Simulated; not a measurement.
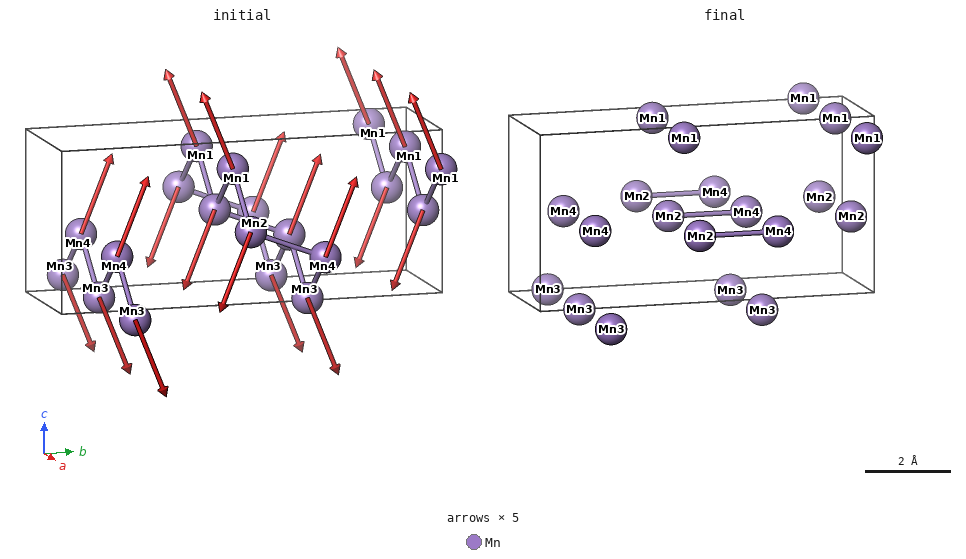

The structure of a crystal of Mn (built on the black phosphorus_64 type) (coarse preliminary run) before (left) and after (right) a relaxation, at one scale. The red arrows give the displacements (the part carried along by the change of the cell is left out), 5 times their true length.

Style: ball-and-stick. Shown: the conventional cell (2 times the calculation's cell), repeated 2 × 1 × 1 with one cell outlined, slightly off an axis. Lengths and directions refer to the drawn axes.

Case: black phosphorus type (Cmce, No. 64).

Level of theory: DFT PBE, scalar-relativistic, plane waves, PAW. Set-up: plane-wave cutoff 420 eV; k-point mesh 6 × 6 × 4; occupations gaussian; smearing width 0.1 eV; no spin polarisation; cell and atoms relaxed; force threshold 0.04 eV/Å; at most 70 steps.

Q: What changed between the two?

A: The largest moves relative to the cell, 0.41 Å, are those of Mn1, Mn2, Mn3 and Mn4. Mn4 goes roughly along [0 1 3]. Cell: a 2.961 → 2.600 Å (−12.2 %), b 9.392 → 8.238 Å (−12.3 %), c 3.918 → 4.245 Å (+8.3 %). Volume −16.5 %. Near-neighbour distances that change, for instance: Mn1–Mn3 3.293 → 2.551 Å, Mn1–Mn2 3.048 → 2.489 Å, Mn1–Mn2 (another image) 1.940 → 2.489 Å, Mn1–Mn1 2.961 → 2.600 Å. The space group (tolerance 0.01 Å) goes from Cmce (No. 64) to Fmmm (No. 69). After 11 accepted moves (14 points after the start) the energy has fallen by 4.310 eV per cell of the calculation. Largest force component: 4.1 eV/Å at the start, 0.013 eV/Å at the end. Pressure: 24.37 GPa at the start and 0.07 GPa at the end. The line search rejected the trial steps at points 7, 10 of the run, counted from 0. At 1 point the geometry stayed and the basis and grid were re-selected for the new cell (energy shift of 1.6 meV per cell of the calculation at most each time). The run took about 40 core-seconds on a shared host.

Limits of the set-up: the k-point mesh may be coarse for a cell with partly filled bands.
